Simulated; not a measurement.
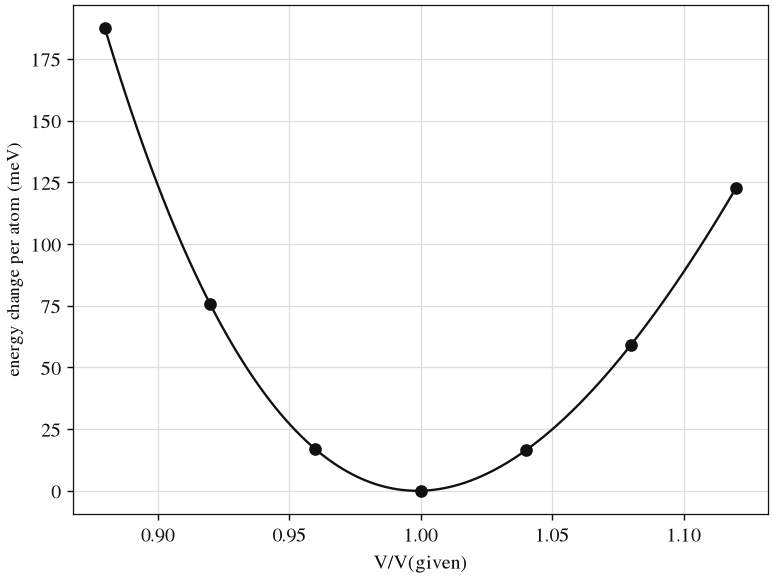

The picture above shows the energy change per atom against V/V(given).

Computed with an electronic-structure code: plane-wave DFT, scalar-relativistic PAW made under PBE with cores redone for the functional, no dispersion; the given relaxed cell is scaled uniformly, energy at zero smearing counts from the unscaled cell, pressure at the given Fermi-Dirac smearing is positive in compression. Level: RPBE, no spin polarisation.

> For which of these solids was it computed?
A. Yb, P6/mmm (No. 191), 38.8 Å³/atom
B. Hf, P6/mmm (No. 191), 22.9 Å³/atom
C. Ru, Pm-3m (No. 221), 16.1 Å³/atom

C, Ru: energy change per atom from 0 meV to 187 meV, V0 16.11 Å³/atom, B0 207 GPa. The others give: Hf, energy change per atom from 0 meV to 125 meV, V0 22.92 Å³/atom, B0 102 GPa; Yb, energy change per atom from 0.00 meV to 25.53 meV, V0 38.45 Å³/atom, B0 14 GPa.

Timing: 21 timed runs behind this (RPBE equation of state) took 0.94 to 15 s of wall time each (median 7.2 s), on 2 threads of various AMD EPYC, Arm Neoverse and Intel Xeon processors. The hosts were shared with other jobs. The program was a development build.
